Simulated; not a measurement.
# ZnSeO$_{3}$: what the fields show

```yaml
crystal:
  lattice:
    - [3.70455, 0.00913, -0.00474]
    - [0.59935, 4.74123, 0.01927]
    - [0.63866, 1.15744, 4.61929]
  atoms:
    - { symbol: Zn, position: [0.54016, 0.48151, 0.46604] }
    - { symbol: Se, position: [0.85114, 0.82885, 0.81376] }
    - { symbol: O, position: [0.00266, 0.59197, 0.58259] }
    - { symbol: O, position: [0.55483, 0.05373, 0.58620] }
    - { symbol: O, position: [0.55119, 0.60395, 0.04142] }
```

Space group P1; a structure generated by program, which may or may not match a known phase; not relaxed (largest force 0.9 eV/Å); computed pressure about −4 GPa in this cell.

All numbers below come from DFT r2SCAN, scalar-relativistic, plane waves, PAW.

The density is the valence pseudo-density of a PAW calculation; it isn't the true density close to the nuclei.

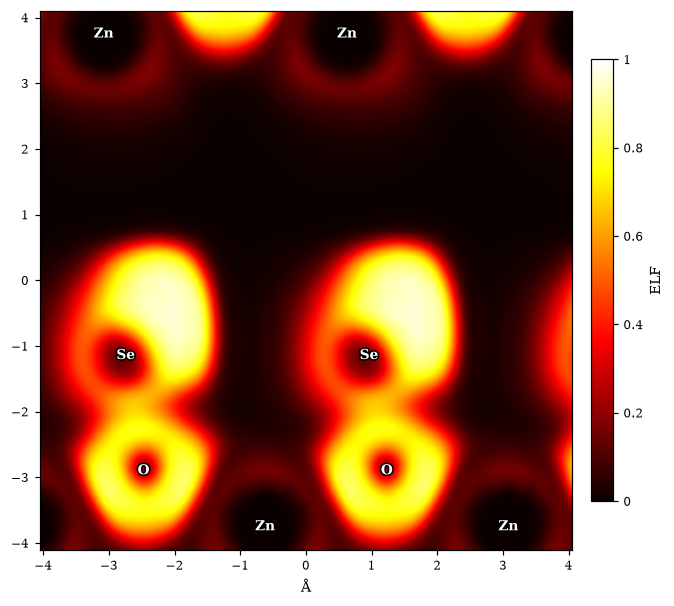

Figure 1. Electron localisation function on the (011̄) plane of the conventional cell.

Describe what can be read from this map.

- The plane passes through Zn, Se and O nuclei.
- Se–O (1.78 Å): the ELF peaks at about 0.75 between the atoms (a polar covalent bond).
- Zn–O (2.04 Å): the ELF peaks at about 0.85 in the valence shell of O, 0.6 Å from its nucleus, and is about 0.20 at the midpoint: no shared electron pair shows on this line.
- The ELF also peaks beside Se, away from the bonds: lone-pair regions.

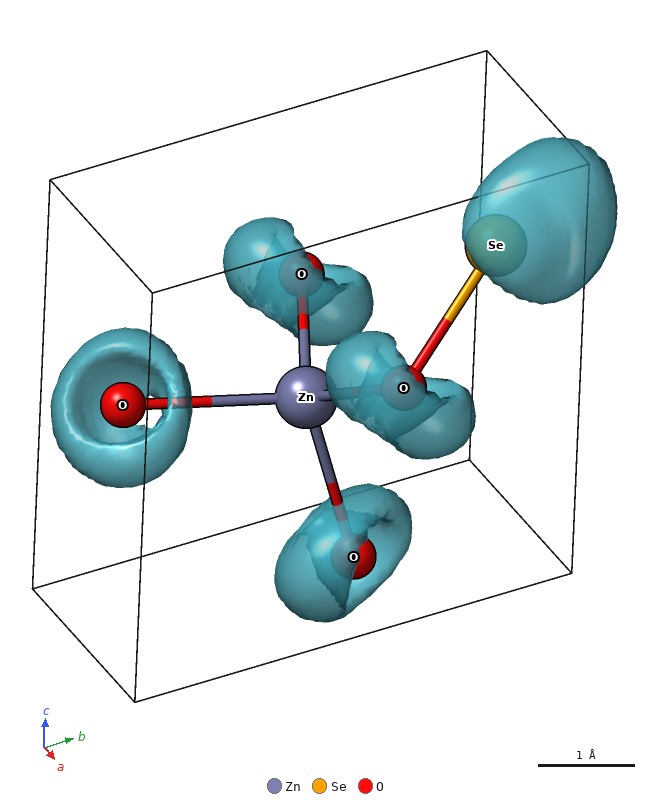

Figure 2. Isosurface of the ELF at 0.8 (cyan), seen slightly off an axis. Core shells and regions of very low density are left out. Sticks mark near contacts.

Where are the electrons localised?

At this value the surface marks out one lobe on Se, pointing away from the bonds (lone pairs) and three regions wrapped around O (the valence shell of each), counted in one cell of 5 atoms. Regions shared between cells count once.


Se–O (1.72 Å): the ELF peaks at about 0.75 between the atoms; a shared but strongly polarised pair. Zn–O (1.97 Å): the ELF peaks at about 0.85 in the valence shell of O, 0.6 Å from its nucleus, and is about 0.25 at the midpoint: no localised pair shows between them.

Which way does charge flow, and how much by Bader's partition?

Electrons move from Zn and Se towards O. Bader charges: Zn +1.39, Se +2.05 and O −1.15 e.

Does the calculation make it a metal, or give it a gap?

It is gapped, with a Kohn–Sham gap of 4.2 eV at the computed k-points (the band edges may lie off the mesh, which would make the gap smaller).

Run time: the r2SCAN single point behind this (5 atoms in its input) needed 9.6 min of wall time on one thread of Intel Xeon at 2.5 GHz (Skylake/Cascade Lake), with a peak memory of 1.1 GiB. The command was `dft run input.yaml --threads 1 --pin off --max-ram 2560MiB --backend cpu --events-out ev --progress --plain --runs-dir out`. The host was shared with other jobs. The program was a development build.
